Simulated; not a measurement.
AlP: space group P6_3/mmc (No. 194), a = 3.609 Å, b = 3.609 Å, c = 5.756 Å, α = 90.00°, β = 90.00°, γ = 120.00°. The structure is a calculation's input; it may be strained or unrelaxed. It was generated, so it need not be a known form of this composition. Forms under 0.4 % of the area are left out.

> Estimate the growth shape by the BFDH rule (face distance proportional to 1/d, absences counted).

The forms computed, by share of the surface:

```tsv
form	faces	d (Å)	share of area (%)
{100}	6	3.126	41.2
{101}	12	2.747	40.0
{002}	2	2.878	18.9
```

The crystal is roughly equant (blocky). Widths along a, b and c stand as 1.00 : 1.00 : 0.94.

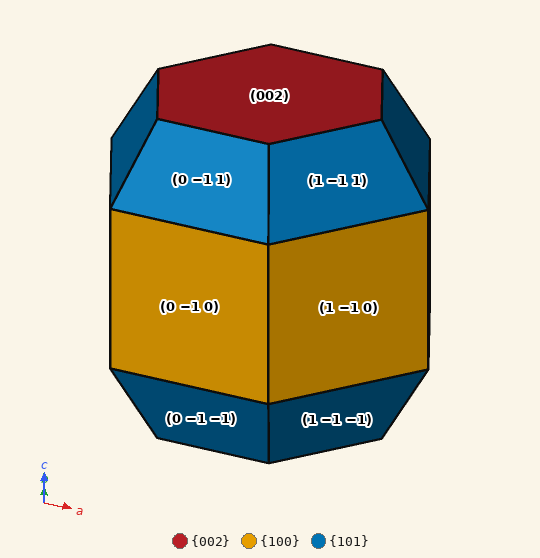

The computed shape, faces indexed. The rule is geometric and ignores bonding and growth conditions.

Timing: the PBE single point behind this (4 atoms in its input) took 42 s of wall time on one thread of Arm Neoverse V1, with a peak memory of 0.37 GiB. The host was shared with other jobs. The program was a development build.
